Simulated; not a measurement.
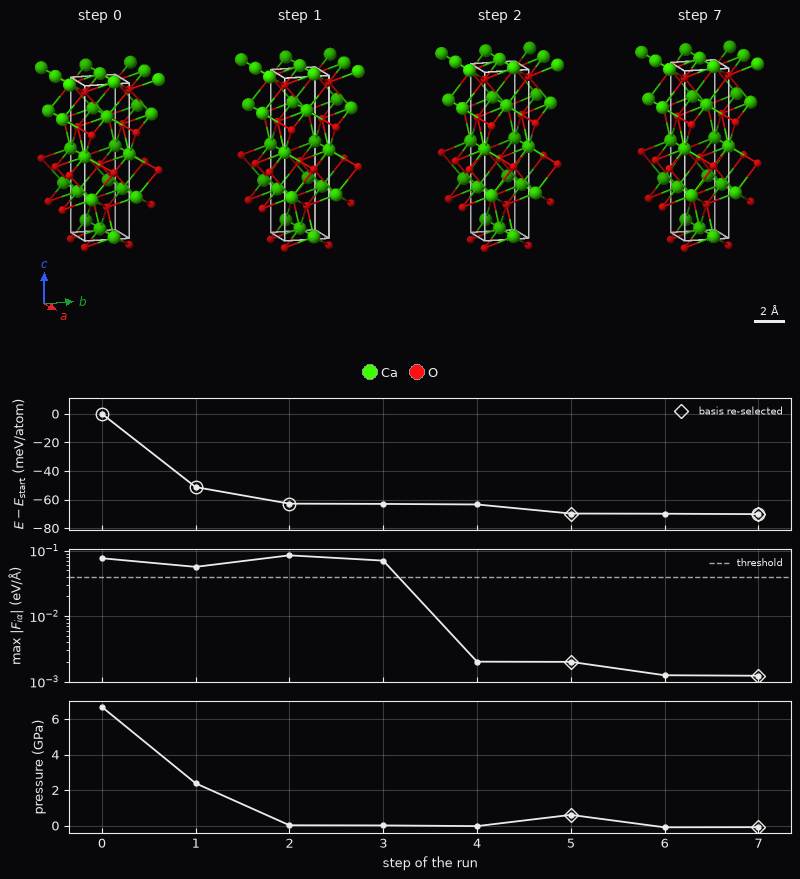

Frames of a relaxation of solid CaO (a generated structure, set up in I4_1md) (coarse preliminary run), marked on the history of the run. The picture is a ball-and-stick view of the conventional cell (2 times the calculation's cell), seen slightly off an axis. Lengths and directions refer to the drawn axes.

All numbers below come from DFT PBE, scalar-relativistic, plane waves, PAW.

Input
```yaml
crystal:
  lattice:
    - [-1.57113164, 1.57113164, 5.31645803]
    - [1.57113164, -1.57113164, 5.31645803]
    - [1.57113164, 1.57113164, -5.31645803]
  atoms:
    - { symbol: Ca, position: [0.542, 0.542, 0.0] }
    - { symbol: Ca, position: [0.292, 0.792, 0.5] }
    - { symbol: O, position: [0.958, 0.958, 0.0] }
    - { symbol: O, position: [0.708, 0.208, 0.5] }
basis:
  ecutwfc: 420
kpoints:
  mp_grid: { grid: [8, 8, 8] }
hamiltonian:
  xc: pbe
scf:
  occupations: { method: gaussian, width: 0.1 }
  lower_state_search: "off"
output:
  forces: true
  stress: true
  eigenvalues: true
relax:
  adjacent_minimum: "off"
  f_tol: 0.04
  max_steps: 70
  cell: { stress_tol: 0.4 }
```

Launched with:
```bash
dft run input.yaml --threads 1 --pin off --max-ram 2560MiB --backend cpu --events-out ev --progress --plain --runs-dir out
```

What happens along the run?

Over 5 accepted moves (7 points after the start) the energy falls by 70.2 meV per atom. The largest force component goes from 0.077 to 0.0012 eV/Å. The pressure goes from 6.68 to −0.08 GPa. At 2 points the geometry stayed and the basis and grid were re-selected for the new cell (energy shift of 6.4 meV per atom at most each time). The largest moves relative to the cell, 0.004 Å, are those of Ca1, Ca2, O3 and O4. Ca2 goes along +c. Largest moves by element: Ca 0.004 Å, O 0.004 Å. The drawn cell changes as follows: a = b 3.142 → 3.107 Å (−1.1 %), c 10.633 → 11.643 Å (+9.5 %); the volume changes by +7.1 %. Among the contacts that change: Ca1–Ca2 3.088 → 3.299 Å, Ca1–O4 2.363 → 2.473 Å, Ca1–Ca1 3.142 → 3.107 Å, Ca1–O3 2.395 → 2.408 Å. Among the angles between lasting bonds that change: O4–Ca1–O4 83.3° → 77.8°, Ca1–O4–Ca1 83.3° → 77.8°, Ca2–O4–Ca2 136.2° → 131.7°. The space group stays I4_1md (No. 109). The run took 55 s on 1 thread of Arm Neoverse V1, with other jobs on the host, peak memory 0.36 GiB. Energy changes below include the shifts from bases selected anew. From step 0 to 1: volume +3.8 %, energy −51.2 meV per atom. From step 1 to 2: volume +2.2 %, energy −11.6 meV per atom. From step 2 to 7: Ca and O atoms move most (0.02 Å), volume +0.9 %, energy −7.3 meV per atom.
